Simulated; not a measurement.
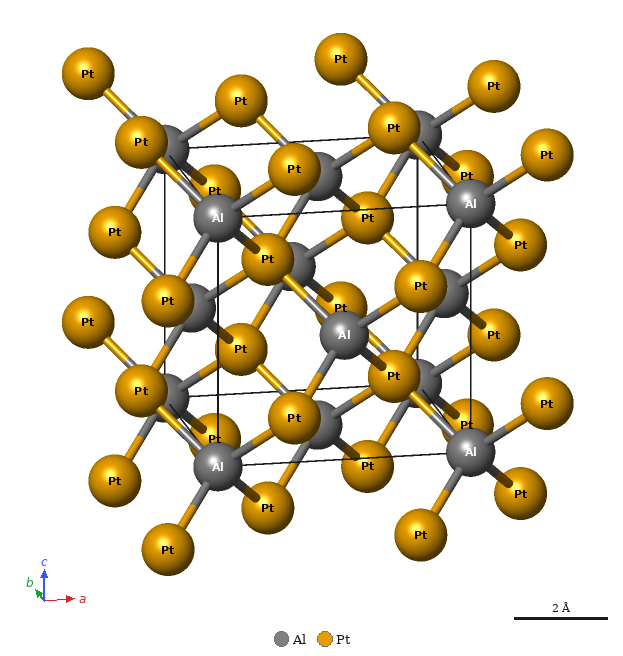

Ball-and-stick drawing of the structure, looking slightly off an axis. Lines trace the edges of the conventional unit cell. Atoms just outside the outline that bond to atoms inside are added. Cell: a = 5.60 Å, b = 5.60 Å, c = 5.60 Å, α = 90.00°, β = 90.00°, γ = 90.00°.

The starting point was a structure type filled with these elements by a generator (whether the compound takes this form wasn't checked). Earlier steps of the study, as a rule a relaxation of our own, may have changed the cell and positions, so they can lie some per cent off the listed ones. It was run through an electronic-structure code as a DFT input.

**What can be read from this drawing?**

The structure is one of AlPt. The lattice is face-centred cubic and the space group F-43m (No. 216). It belongs to the family called zinc blende (sphalerite type). Counting shared atoms by their share gives 4 Al, 4 Pt, or 8 atoms. Around each Al lie four Pt in a tetrahedral arrangement at about 2.4 Å. Pt bonds to four Al in a tetrahedral arrangement at about 2.4 Å. The bonds build a three-dimensional framework.

Method used: unnamed code, DFT PBE, scalar-relativistic, plane waves, PAW. It ran with plane waves to 420 eV, k-points about 0.11 Å⁻¹ apart, Gaussian smearing of 0.1 eV, no spin polarisation.

**How large a gap does the method give, if there is one?**

A metal: bands cross the Fermi level.

**What charge does Bader's analysis assign to each element?**

Al +1.92 e; Pt -1.92 e.

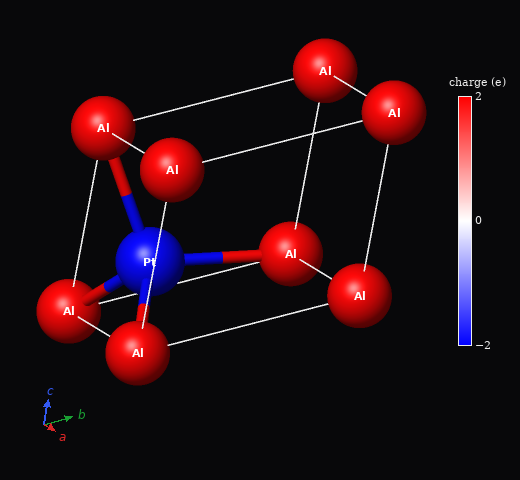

The atoms coloured by those charges. The run's cell of 2 atoms is drawn, so axes and origin can differ from the first picture.

**Is this the optimised geometry for these settings?**

Yes. All forces vanish to within 0.01 eV/Å. The pressure is 0.0 GPa, close to zero.

Timing: the PBE single point behind this (2 atoms in its input) needed 94 s of wall time on one thread of Intel Xeon at 2.5 GHz (Skylake/Cascade Lake), with a peak memory of 0.46 GiB. The command was `dft run input.yaml --threads 1 --pin off --max-ram 2560MiB --backend cpu --events-out ev --progress --plain --runs-dir out`. The host was shared, so the time is rough. The program was a development build.
